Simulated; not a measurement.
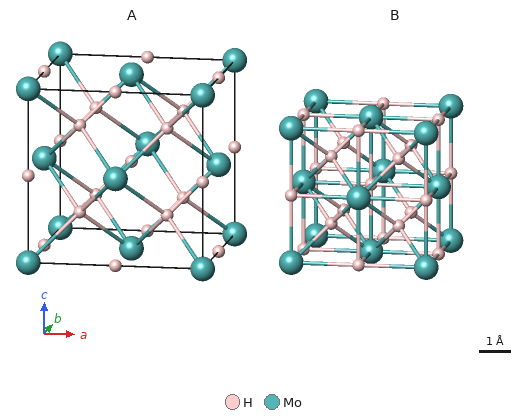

Two geometries of a crystal of MoH3 (a generated structure, set up in Fm-3m) (coarse preliminary run), drawn at one scale. One is the start of a relaxation, the other its converged end. A ball-and-stick model of the conventional cell (4 times the calculation's cell), seen slightly off an axis. Lengths and directions refer to the drawn axes.

Level of theory: DFT PBE, scalar-relativistic, plane waves, PAW. (plane-wave cutoff 420 eV; k-point mesh 6 × 6 × 6; occupations gaussian; smearing width 0.1 eV; no spin polarisation; cell and atoms relaxed; force threshold 0.04 eV/Å; at most 70 steps)

**Which of the two is the end point?**

Structure B is the relaxed one. No atom moves by more than 0.005 Å relative to the cell. The volume changes by −53.7 %, with a = b = c 5.838 → 4.515 Å (−22.7 %). Some distances before and after: H–Mo 2.919 → 2.257 Å, H–Mo 2.528 → 1.955 Å. New near contacts form: H–Mo (2.92 → 2.26 Å). The space group stays Fm-3m (No. 225). After 6 accepted moves (7 points after the start) the energy has fallen by 1279 meV per atom. All forces vanish by symmetry, so only the cell relaxes. Pressure: −31.21 GPa at the start and −0.18 GPa at the end. At 1 point the geometry stayed and the basis and grid were re-selected for the new cell (energy shift of 2.1 meV per atom at most each time).

Run time: the PBE cell relaxation behind this (4 atoms in its input) needed 10 s of wall time on one thread of Intel Xeon at 2.7 GHz, with a peak memory of 0.33 GiB. The command was `dft run input.yaml --threads 1 --pin off --max-ram 2560MiB --backend cpu --events-out ev --progress --plain --runs-dir out`. The host was shared, so the time is rough. The program was a development build.
